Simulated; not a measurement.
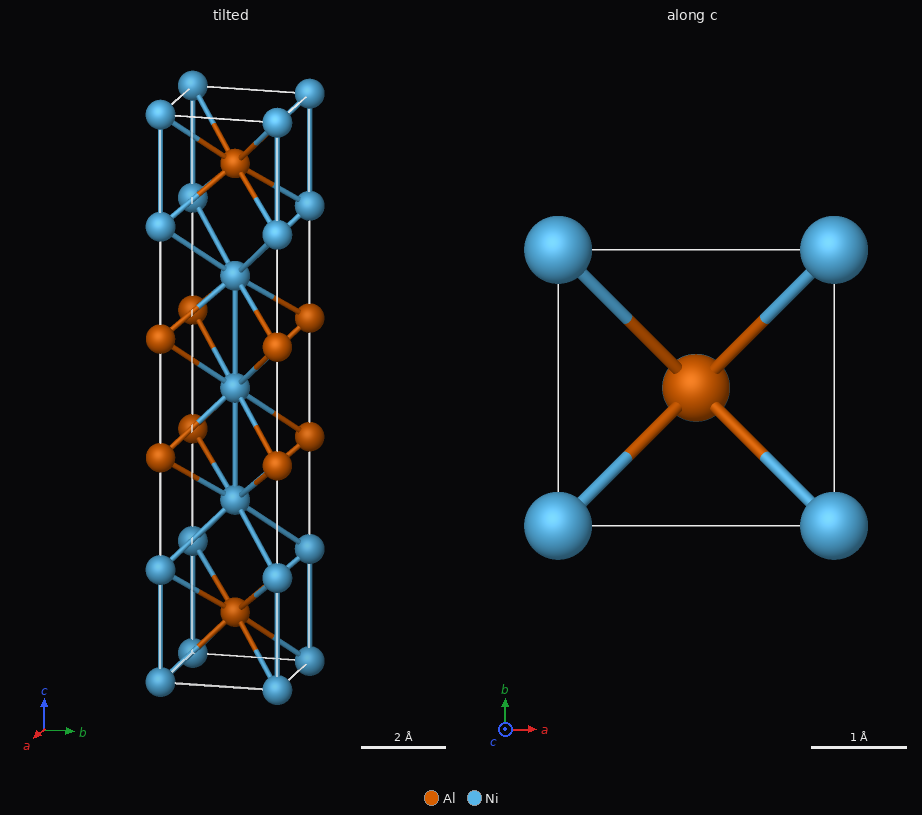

Crystal structure, ball-and-stick style, seen slightly off an axis and along the c axis. The parallelepiped is the conventional unit cell. Cell: a = 2.90 Å, b = 2.90 Å, c = 14.04 Å, α = 90.00°, β = 90.00°, γ = 90.00°.

Provenance: a structure type filled with these elements by a generator (whether the compound takes this form wasn't checked). Earlier steps of the study, as a rule a relaxation of our own, may have changed the cell and positions, so they can lie some per cent off the listed ones. A calculation with the program used it as input.

> What is this?

Chemical formula Al2Ni3. The structure has I4/mmm (No. 139) symmetry and a body-centred tetragonal lattice. Cell content 4 Al, 6 Ni; Z = 2. Counting atoms within bonding range gives coordination numbers of Al 8 and Ni 9 to 10 (mean 9.3).

The calculation used an electronic-structure code, DFT r2SCAN, scalar-relativistic, plane waves, PAW, with E_cut = 500 eV, k-points about 0.15 Å⁻¹ apart, Gaussian smearing of 0.1 eV, no spin polarisation (a spin-restricted run, not always the ground state).

> Classify it as metallic or gapped, with the value.

No gap: in this calculation bands cross the Fermi level.

> How are the electrons shared out in a Bader analysis?

Al +1.84 e; Ni -1.57 to -1.06 e.

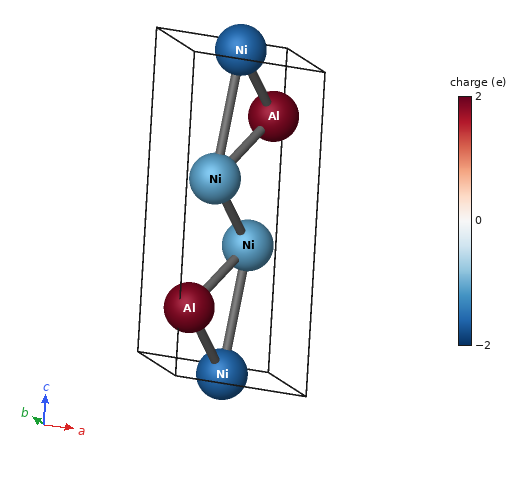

The atoms coloured by those charges. The run's cell of 5 atoms is drawn in a reduced setting, so axes and origin can differ from the first picture.

> Is this an equilibrium geometry for the method given?

No. The largest force is 0.05 eV/Å, on Ni. The pressure is -5.7 GPa, so the cell would contract.

Time and hardware: the r2SCAN single point behind this (5 atoms in its input) took 64 s (wall time) on 4 threads of AMD EPYC 9R45 (Zen 5), with a peak memory of 2.4 GiB. Command: `dft run input.yaml --threads 4 --pin off --max-ram 8192MiB --backend cpu --events-out ev --progress --plain --runs-dir out`. The host was shared, and the program was a development build.
